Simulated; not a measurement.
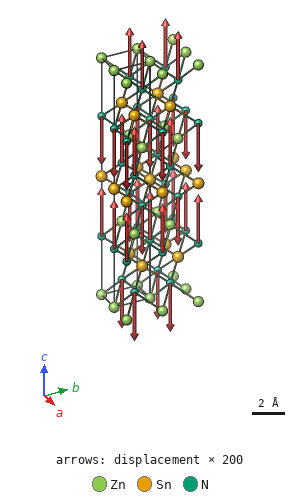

This is a relaxation of crystalline ZnSnN2 (a generated structure, set up in R-3m). The starting structure is drawn; red arrows show the displacements (the part carried along by the change of the cell is left out), magnified 200 times.

A ball-and-stick model of the conventional cell (3 times the calculation's cell), repeated 2 × 2 × 1 with one cell outlined, seen slightly off an axis. Lengths and directions refer to the drawn axes.

Method: DFT, LDA, plane waves, PAW. (plane-wave cutoff 420 eV; k-point mesh 8 × 8 × 8; occupations fermi dirac; smearing width 0.02 eV; no spin polarisation; cell and atoms relaxed; force threshold 0.005 eV/Å)

Describe the change and its energy.

Answer. After 4 accepted moves (7 points after the start) the energy has fallen by 0.111 eV per cell of the calculation. The largest force component goes from 0.072 to under 0.0001 eV/Å. Pressure: −11.35 GPa at the start and 0.03 GPa at the end. The line search rejected the trial step at point 3 of the run, counted from 0. At 2 points the geometry stayed and the basis and grid were re-selected for the new cell (energy shift of 11.1 meV per cell of the calculation at most each time). The largest moves relative to the cell, 0.016 Å, are those of N atoms. Zn and Sn stay in place. The drawn cell changes as follows: a = b 3.203 → 3.138 Å (−2.0 %), c 15.637 → 15.241 Å (−2.5 %); the volume changes by −6.4 %. Some distances before and after: N–Zn 2.294 → 2.233 Å, N–Sn 2.232 → 2.192 Å. The space group stays R-3m (No. 166).

Timing: the LDA relaxation behind this (4 atoms in its input) took 13 s of wall time on 2 threads of Arm Neoverse V2, with a peak memory of 0.38 GiB. The command was `dft run input.yaml --threads 2 --pin off --max-ram 2211MiB --backend cpu --events-out ev --progress --plain --runs-dir out`. The host was shared, and the program was a development build.
